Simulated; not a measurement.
```yaml
crystal:
  lattice:
    - [2.84106, 0.00000, 0.00000]
    - [-1.42053, 2.46043, 0.00000]
    - [0.00000, 0.00000, 16.07081]
  atoms:
    - { symbol: Li, position: [0.00000, 0.00000, 0.00000] }
    - { symbol: Li, position: [0.66667, 0.33333, 0.33333] }
    - { symbol: Li, position: [0.33333, 0.66667, 0.66667] }
    - { symbol: Ta, position: [0.33333, 0.66667, 0.16667] }
    - { symbol: Ta, position: [0.00000, 0.00000, 0.50000] }
    - { symbol: Ta, position: [0.66667, 0.33333, 0.83333] }
    - { symbol: O, position: [0.00000, 0.00000, 0.25364] }
    - { symbol: O, position: [0.66667, 0.33333, 0.58697] }
    - { symbol: O, position: [0.33333, 0.66667, 0.92030] }
    - { symbol: O, position: [0.66667, 0.33333, 0.07970] }
    - { symbol: O, position: [0.33333, 0.66667, 0.41303] }
    - { symbol: O, position: [0.00000, 0.00000, 0.74636] }
```

Space group R-3m; started from the layered alpha-NaFeO2 prototype, which need not be the ambient phase; the program warned that a starting moment wasn't kept; spin-polarised, but the moments vanished.

Theory: DFT r2SCAN, scalar-relativistic, plane waves, PAW.

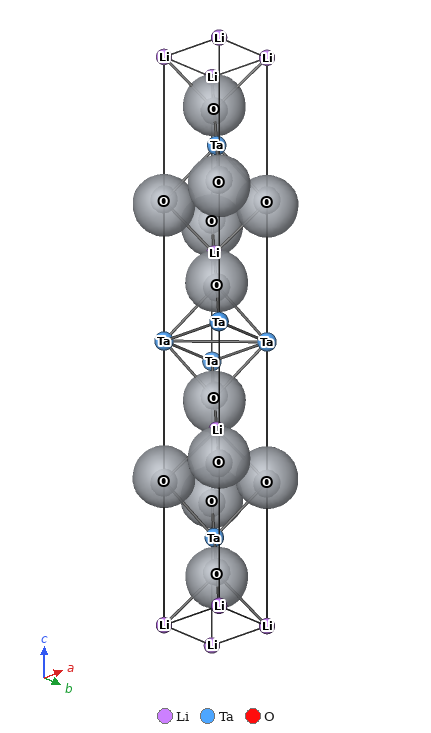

LiTaO₂. Isosurface of the ELF at 0.7 (grey), seen at an oblique angle. Only the valence region is drawn (cores and ρ < 0.01 e/Å³ removed). Sticks mark near contacts.

Core electrons are frozen (PAW), and the valence fields are smoothed inside the atomic spheres.

### Identify the bonds, lone pairs and shells in this picture.

The ELF exceeds this value in six regions wrapped around O (the valence shell of each), counted in one cell of 12 atoms. Any copies at cell faces, edges or corners count once.

Values along some short contacts:
Li–O (2.08 Å): the ELF peaks at about 0.85 in the valence shell of O, 0.6 Å from its nucleus, and is about 0.50 at the midpoint. Ta–O (2.15 Å): the ELF peaks at about 0.80 in the valence shell of O, 0.6 Å from its nucleus, and is about 0.15 at the midpoint; no shared electron pair shows on this line.

Cost: the r2SCAN single point behind this (4 atoms in its input) took 4.7 min of wall time on one thread of Arm Neoverse V1, with a peak memory of 1.1 GiB. Command: `dft run input.yaml --threads 1 --pin off --max-ram 2560MiB --backend cpu --events-out ev --progress --plain --runs-dir out`. The host was shared, and the program was a development build.
